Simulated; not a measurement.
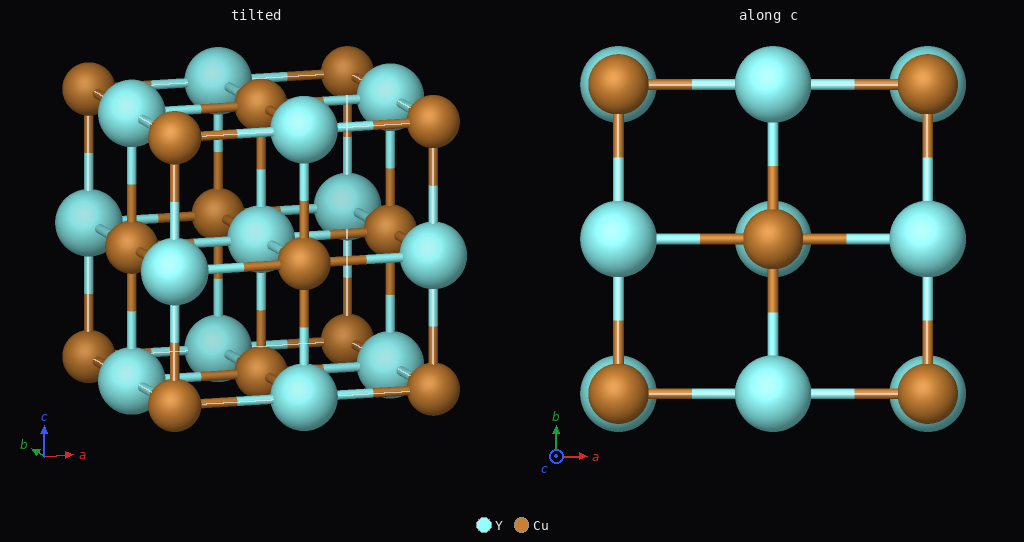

Shown here is a ball-and-stick view of the crystal, taken slightly off an axis and along the c axis. The conventional unit cell is outlined; an atom on or near a face, edge or corner is repeated at each equivalent position. Cell: a = 5.76 Å, b = 5.76 Å, c = 5.76 Å, α = 90.00°, β = 90.00°, γ = 90.00°.

Starting structure: a random cell made by a generator, so it need not be a real form of the compound. Earlier steps of the study may have refined or changed the cell and positions. It was run through an electronic-structure code as a DFT input.

> Summary of the structure:

The structure is one of YCu. It is face-centred cubic, space group Fm-3m (No. 225). It adopts the structure known as rock salt (NaCl type). Content of the cell: 4 Y, 4 Cu (Z = 4). Around each Y lie six Cu in an octahedral arrangement at about 2.9 Å. Cu bonds to six Y in an octahedral arrangement at about 2.9 Å. The bonds build a three-dimensional framework.

Setup: unnamed code, DFT PBE, scalar-relativistic, plane waves, PAW; plane-wave cutoff 420 eV, k-points about 0.12 Å⁻¹ apart, Gaussian smearing of 0.1 eV, no spin polarisation.

> What does the calculation say: metal or gapped?

No gap: in this calculation bands cross the Fermi level.

> Give the Bader charge of each element.

Y +1.51 e; Cu -1.51 e.

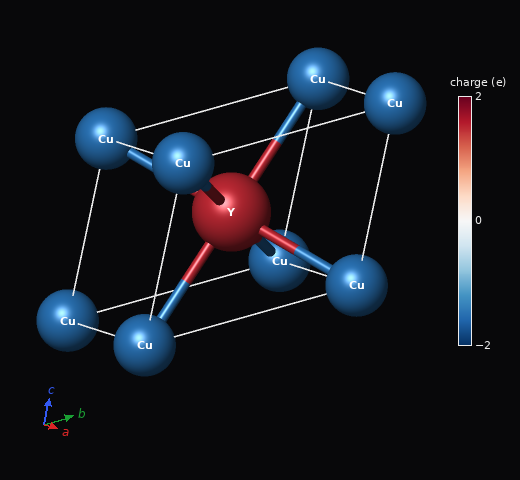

The atoms coloured by those charges. The run's cell of 2 atoms is drawn, so axes and origin can differ from the first picture.

> Is the structure in equilibrium?

Yes. All forces vanish to within 0.01 eV/Å. The pressure is 0.0 GPa, close to zero.

Timing: the PBE single point behind this (2 atoms in its input) took 16 s on one thread of Intel Xeon 6975P-C (Granite Rapids), with a peak memory of 0.56 GiB. Command: `dft run input.yaml --threads 1 --pin off --max-ram 2048MiB --backend cpu --events-out ev --progress --plain --runs-dir out`. The host was shared with other jobs. The program was a development build.
